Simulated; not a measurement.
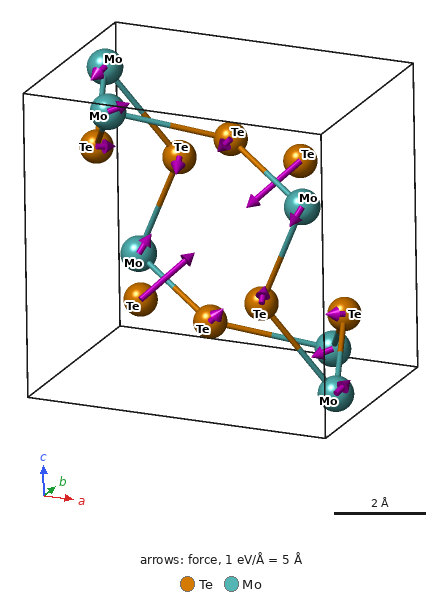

Starting geometry of solid Te4Mo3 (a generated structure, set up in R-3) with the computed forces as purple arrows. The picture is a ball-and-stick view of the cell of the calculation, seen slightly off an axis.

These are results of DFT, PBE, plane-wave PAW, default files, scalar-relativistic, frozen cores, not measurements. (plane-wave cutoff 420 eV; k-point mesh 5 × 5 × 5; occupations fermi dirac; smearing width 0.05 eV; no spin polarisation; potentials kind: paw, frozen_core: stored; atoms relaxed in a fixed cell; force threshold 0.02 eV/Å; at most 60 steps)

### Is this structure relaxed? If not, where do the atoms go?

It isn't relaxed: the largest force vector, on Te atoms, is 0.33 eV/Å. The atoms end up moving mostly along the starting forces (cosine between the two patterns 0.87). After 1 accepted move (2 points after the start) the energy has fallen by 1.2 meV per atom. The largest force component goes from 0.33 to 0.015 eV/Å. The line search rejected the trial step at point 1 of the run, counted from 0. The largest moves, 0.036 Å, are those of Te atoms. Largest moves by element: Te 0.036 Å, Mo 0.012 Å. The cell doesn't change. Some distances before and after: Mo–Te 2.728 → 2.748 Å, Mo–Mo 2.756 → 2.773 Å, Mo–Te 2.710 → 2.723 Å. The space group stays R-3 (No. 148). Cost: 33 s on 4 threads of Intel(R) Xeon(R) Platinum 8375C CPU @ 2.90GHz (Ice Lake), with other jobs on the host, peak memory 1.7 GiB.
